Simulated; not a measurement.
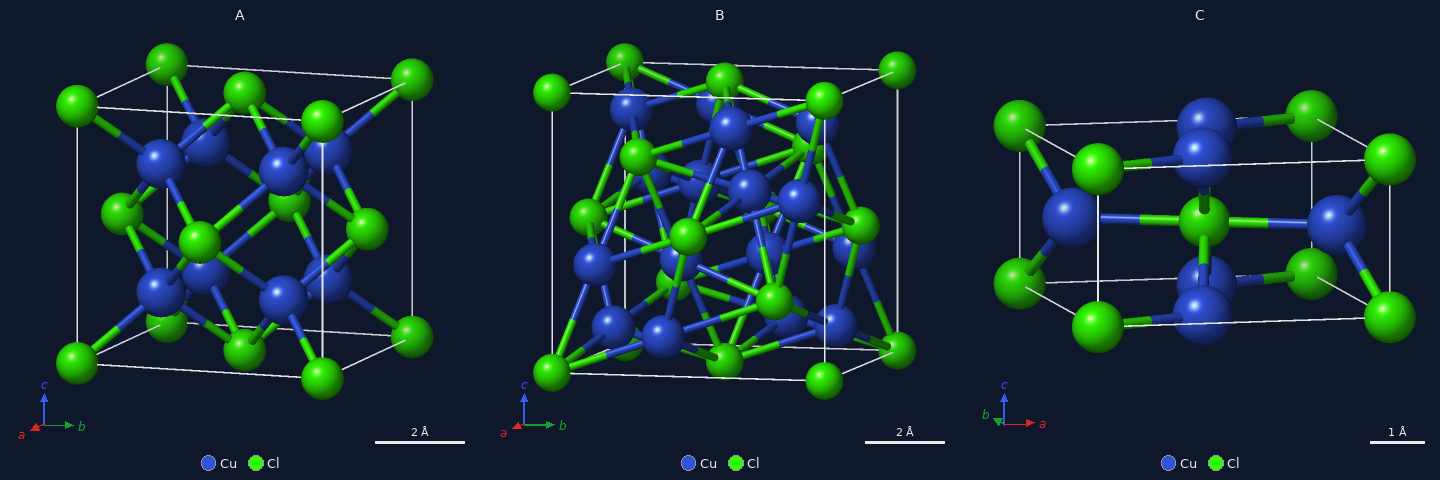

Three structures of Cu2Cl, each relaxed to rest (conventional cells in solid outline, small ones repeated, each panel with its own scale). Method: DFT PBE, scalar-relativistic, plane waves, PAW, without spin polarisation.

Question: What are the structures shown?

Answer: A: antifluorite, Fm-3m; B: cubic Laves phase (C15, MgCu₂ type), Fd-3m; C: 6 atoms a cell on a primitive orthorhombic lattice, Pnnm.

Question: Rank them by energy, lowest first.

Answer: B, then C (+36 meV/atom) and A (+154 meV/atom), energies at zero smearing.

Question: Collect the results in a table.

Answer:
| panel | structure | E − E(lowest) (meV/atom) | volume (Å³/atom) | gap (eV) |
| --- | --- | --- | --- | --- |
| B | Fd-3m | 0 | 15.6 | metal |
| C | Pnnm | 36 | 16.9 | metal |
| A | Fm-3m | 154 | 17.4 | metal |

Some of these may be structure types tried for this composition rather than known phases, and the most stable form need not be among them. Gaps are taken on the k-mesh, the band path or extra points of each run.

Timing: 3 timed runs behind this (PBE cell relaxation; inputs of 3 to 6 atoms) needed 32 s to 3.1 min of wall time each, on one thread of Arm Neoverse V2. The hosts were shared with other jobs. The program was a development build.
